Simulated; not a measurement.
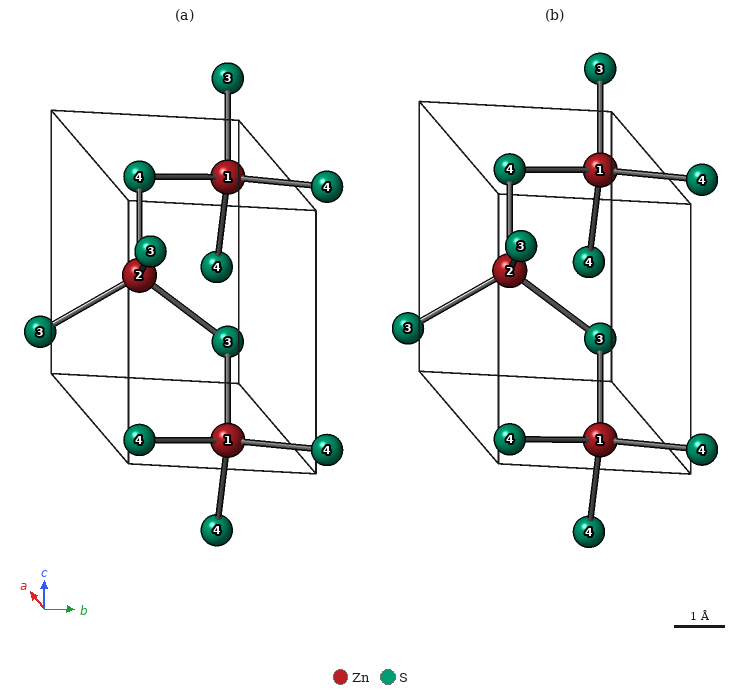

Left: crystalline ZnS (built on the wurtzite type) at its r2SCAN-relaxed geometry. Right: the same structure after one change, at the same scale. Style: ball-and-stick. Shown: the cell of the calculation, from a free direction.

All numbers below come from DFT, HSE06, plane waves, PAW. Settings: plane-wave cutoff 420 eV; k-point mesh 6 × 6 × 4; occupations fixed; no spin polarisation.

> What distinguishes the right structure from the left one?

All lengths are scaled by +2.5 % (volume +7.7 %). The atoms were relaxed with r2SCAN under that strain, and this is a single point on that geometry.

> What does the change do?

Near-neighbour distances before and after: S–Zn 2.334 → 2.390 to 2.399 Å. The space group stays P6_3mc (No. 186). It costs 10.8 meV per atom. The pressure goes from 1.6 to −3.6 GPa. The principal stresses (compression positive) are −3.8 GPa along c and −3.5 GPa across it. The forces stay under 0.01 eV/Å.

Cost: of two timed runs behind this (HSE06 single point; inputs of 4 atoms), the shorter took 3.9 min of wall time and the longer 4.4 min, on 2 threads (processor not recorded). The program was a development build.
